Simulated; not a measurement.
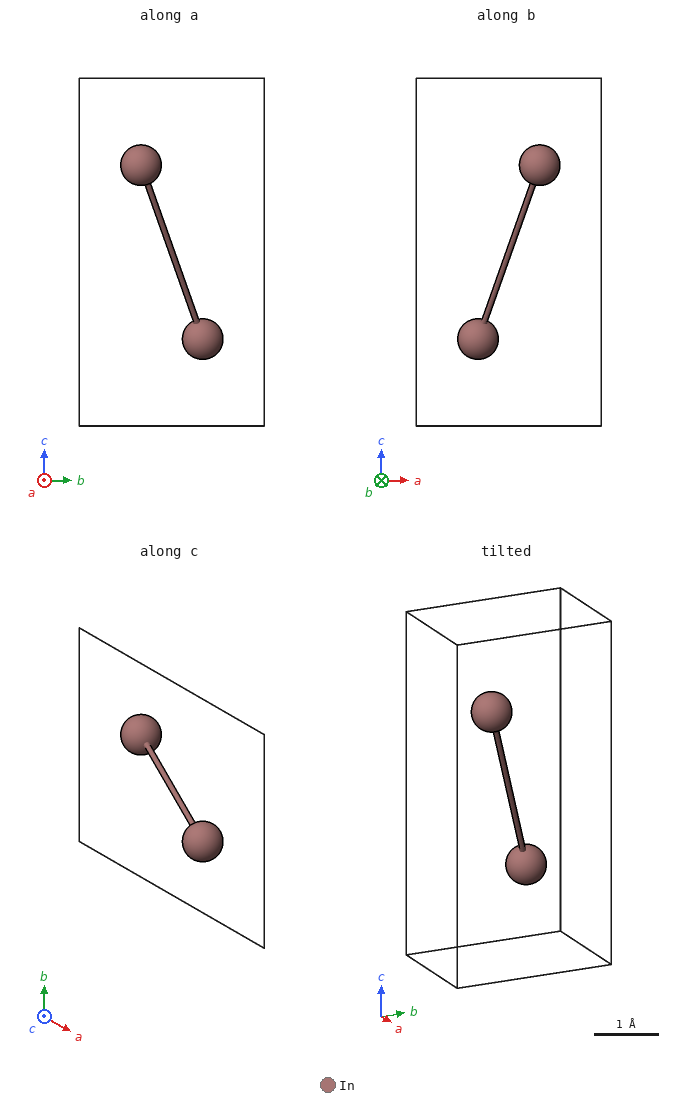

View along the a axis, along the b axis, along the c axis and slightly off an axis, drawn as a ball-and-stick model. Thin lines show the conventional unit cell, with boundary atoms drawn in all their periodic places.

Lattice parameters: a = 3.347 Å, b = 3.347 Å, c = 5.449 Å, α = 90.00°, β = 90.00°, γ = 120.00°.

Reconstruct the structure as a table of Wyckoff sites.

Answer. Space group P6_3/mmc (No. 194).
```csv
atom,site,x,y,z
In,2c,0.3333,0.6667,0.2500
```

Starting structure: a structure type filled with this element by a generator (whether the element takes this form wasn't checked). Earlier steps of the study may have refined or changed the cell and positions. It went into a calculation with the program.

Time and hardware: the run behind this (2 atoms in its input) took 6.8 s of wall time on 4 threads of Arm Neoverse V2, with a peak memory of 1.3 GiB. The host was shared with other jobs. The program was a development build.
